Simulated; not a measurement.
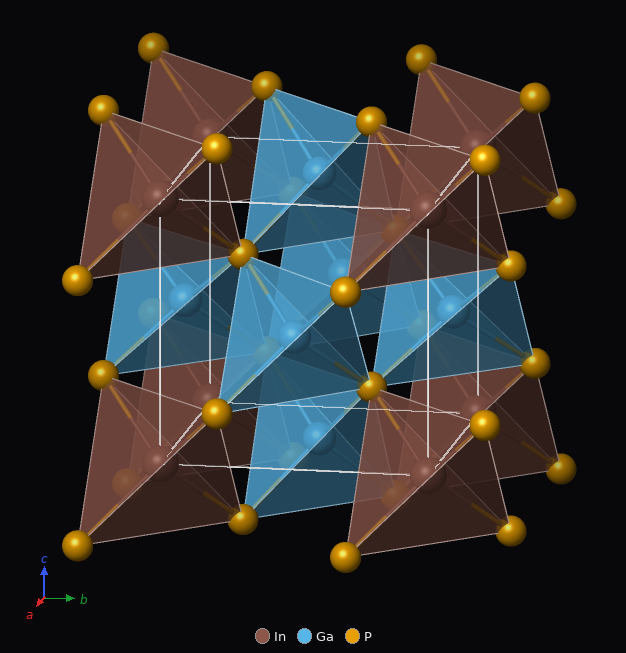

The image is a polyhedral drawing of a crystal, viewed slightly off an axis. The frame is the conventional unit cell; atoms at its boundary are shown with their periodic copies. Some neighbours outside the box are added. Cell: a = 5.62 Å, b = 5.62 Å, c = 5.62 Å, α = 90.00°, β = 90.00°, γ = 90.00°.

Starting structure: a structure type filled with these elements by a generator (whether the compound takes this form wasn't checked). Earlier steps of the study may have refined or changed the cell and positions. The program was used for an electronic-structure calculation on it.

**Characterise what is shown.**

The structure is one of InGa3P4. The symmetry is that of P-43m (No. 215), on a primitive cubic lattice. One cell contains 1 In, 3 Ga, 4 P, 8 atoms in all. The polyhedra are GaP4 tetrahedra and InP4 tetrahedra; they share corners. Each In atom has four P in a tetrahedral arrangement at about 2.5 Å around it. The Ga atoms are each bonded to four P in a tetrahedral arrangement at about 2.4 Å. Each P atom is coordinated by three Ga and one In in a tetrahedral arrangement (about 2.4 Å to Ga, 2.5 Å to In). The bonds build a three-dimensional framework.

Electronic-structure method: unnamed code, DFT PBE, scalar-relativistic, plane waves, PAW. Parameters: E_cut = 420 eV, k-point mesh 6×6×6, Gaussian smearing of 0.02 eV, no spin polarisation.

**Is the electronic structure metallic or gapped?**

A semiconductor at this level, with a gap of 1.05 eV, direct.

**What charge does Bader's analysis assign to each element?**

In +0.86 e; Ga +0.84 e; P -0.85 e.

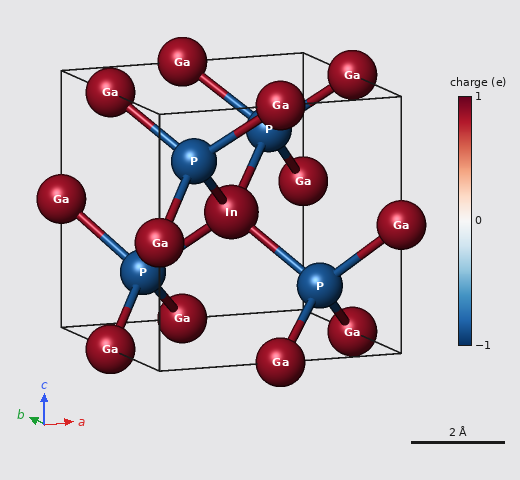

The atoms coloured by those charges. The run's cell of 8 atoms is drawn, so axes and origin can differ from the first picture.

**Is this an equilibrium geometry for the method given?**

Yes. All forces vanish to within 0.01 eV/Å. The pressure is 0.0 GPa, close to zero.

Time and hardware: the PBE single point behind this (8 atoms in its input) took 52 s on 4 threads of Arm Neoverse V2, with a peak memory of 0.84 GiB. Command: `dft run input.yaml --threads 4 --pin off --max-ram 8192MiB --backend cpu --events-out ev --progress --plain --runs-dir out`. The host was shared with other jobs. The program was a development build.
